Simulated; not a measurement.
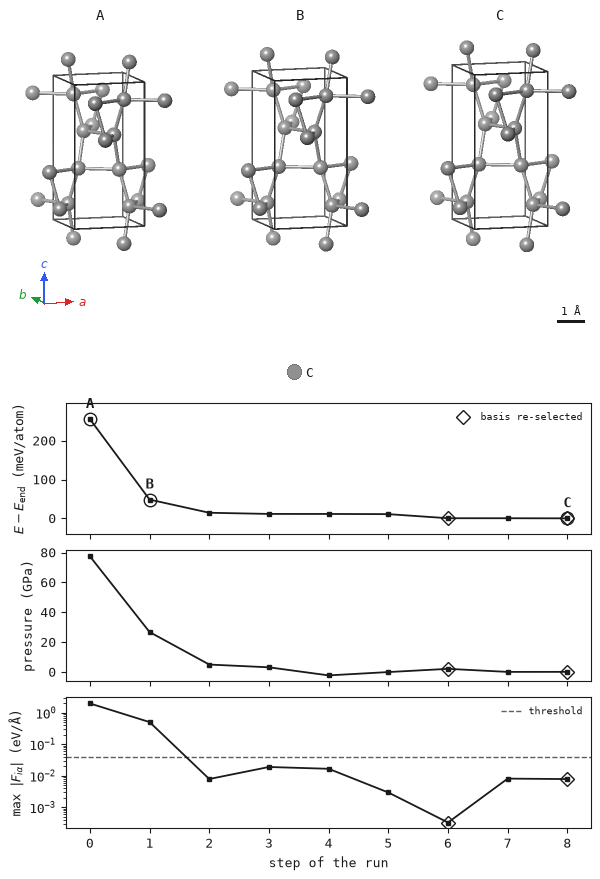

Frames of a relaxation of crystalline C (a generated structure, set up in I4_122) (coarse preliminary run), marked on the history of the run. A ball-and-stick model of the conventional cell (2 times the calculation's cell), seen slightly off an axis. Lengths and directions refer to the drawn axes.

Theory: DFT PBE, scalar-relativistic, plane waves, PAW. (plane-wave cutoff 420 eV; k-point mesh 8 × 8 × 8; occupations gaussian; smearing width 0.1 eV; no spin polarisation; cell and atoms relaxed; force threshold 0.04 eV/Å; at most 70 steps)

What happens along the run?

Answer. Over 6 accepted moves (8 points after the start) the energy falls by 256 meV per atom. The largest force component goes from 2 to 0.0079 eV/Å. The pressure goes from 77.47 to 0.10 GPa. At 2 points the geometry stayed and the basis and grid were re-selected for the new cell (energy shift of 10.5 meV per atom at most each time). The largest moves relative to the cell, 0.043 Å, are those of C atoms. The volume changes by +17.9 %, with a = b 2.777 → 2.915 Å (+5.0 %), c 5.539 → 5.927 Å (+7.0 %). Near-neighbour distances that change, for instance: C–C 1.452 → 1.570 Å, C–C 1.588 → 1.627 Å. Bond angles that change, for instance: C–C–C 122.0° → 127.2°, C–C–C 155.4° → 152.9°. The space group stays I4_122 (No. 98). The run took 51 s on 1 thread of Intel(R) Xeon(R) Processor @ 2.50GHz (Skylake/Cascade Lake), with other jobs on the host, peak memory 0.32 GiB. Energy changes below include the shifts from bases selected anew. From step 0 to 1: C atoms move most (0.03 Å), volume +10.6 %, energy −207 meV per atom. From step 1 to 8: volume +6.6 %, energy −48.3 meV per atom.

```json
{"step": "0", "E − E(0), meV/atom": "0.00", "largest force component, eV/Å": "1.9878", "pressure, GPa": "77.47", "volume, Å³/atom": "5.340", "note": ""}
{"step": "1", "E − E(0), meV/atom": "-207.30", "largest force component, eV/Å": "0.5091", "pressure, GPa": "26.76", "volume, Å³/atom": "5.906", "note": ""}
{"step": "2", "E − E(0), meV/atom": "-241.21", "largest force component, eV/Å": "0.0080", "pressure, GPa": "5.00", "volume, Å³/atom": "6.223", "note": ""}
{"step": "3", "E − E(0), meV/atom": "-244.24", "largest force component, eV/Å": "0.0191", "pressure, GPa": "3.15", "volume, Å³/atom": "6.211", "note": ""}
{"step": "4", "E − E(0), meV/atom": "-244.27", "largest force component, eV/Å": "0.0168", "pressure, GPa": "-2.26", "volume, Å³/atom": "6.282", "note": ""}
{"step": "5", "E − E(0), meV/atom": "-244.75", "largest force component, eV/Å": "0.0030", "pressure, GPa": "-0.03", "volume, Å³/atom": "6.249", "note": ""}
{"step": "6", "E − E(0), meV/atom": "-255.29", "largest force component, eV/Å": "0.0003", "pressure, GPa": "2.13", "volume, Å³/atom": "6.249", "note": "same geometry, new basis"}
{"step": "7", "E − E(0), meV/atom": "-255.32", "largest force component, eV/Å": "0.0082", "pressure, GPa": "0.08", "volume, Å³/atom": "6.294", "note": ""}
{"step": "8", "E − E(0), meV/atom": "-255.59", "largest force component, eV/Å": "0.0079", "pressure, GPa": "0.10", "volume, Å³/atom": "6.294", "note": "same geometry, new basis"}
```
